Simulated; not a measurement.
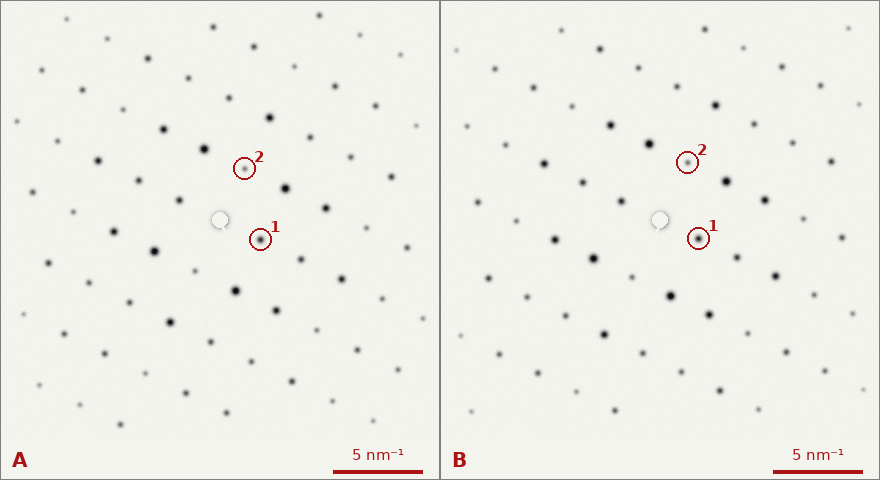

Kinematic electron diffraction patterns (300 kV, B = 0.5 Å², same scale) along [110] of the run's own cell, for the start and the end of one relaxation of Al2Au with DFT PBE, scalar-relativistic, plane waves, PAW. k mesh 12×12×14. The start is a generated model structure, and the relaxation ends in the nearest stationary point of its symmetry, not necessarily the ground state. Spot 1 is -1 1 0 and spot 2 is 0 0 1 in both.

Start structure:

```yaml
crystal:
  lattice:
    - [4.51017, 0.00000, 0.00000]
    - [-2.25508, 3.90592, 0.00000]
    - [0.00000, 0.00000, 3.09936]
  atoms:
    - { symbol: Al, position: [0.33333, 0.66667, 0.50000] }
    - { symbol: Al, position: [0.66667, 0.33333, 0.50000] }
    - { symbol: Au, position: [0.00000, 0.00000, 0.00000] }
```

Which pattern belongs to the start structure, and which to the relaxed one?

Answer. A is the start: its cell gives d(1) = 3.906 Å, d(2) = 3.099 Å and an angle of 90.0°. B is the relaxed structure, with d(1) = 4.111 Å (+5.3 %), d(2) = 2.767 Å (-10.7 %) and 90.0°.

Summarise the relaxation behind the change.

Answer. The volume changed by -1.1 % to 18.00 Å³ an atom; the fractional coordinates hardly changed; the space group stayed P6/mmm (No. 191); the free energy fell by 19 meV an atom. Relaxed cell: a = 4.747 Å, b = 4.747 Å, c = 2.767 Å, α = 90.00°, β = 90.00°, γ = 120.00°.

The PBE cell relaxation behind this (3 atoms in its input) needed 66 s on one thread of Arm Neoverse V2, with a peak memory of 0.41 GiB. Command: `dft run input.yaml --threads 1 --pin off --max-ram 2560MiB --backend cpu --events-out ev --progress --plain --runs-dir out`. The host was shared, so the time is rough. The program was a development build.
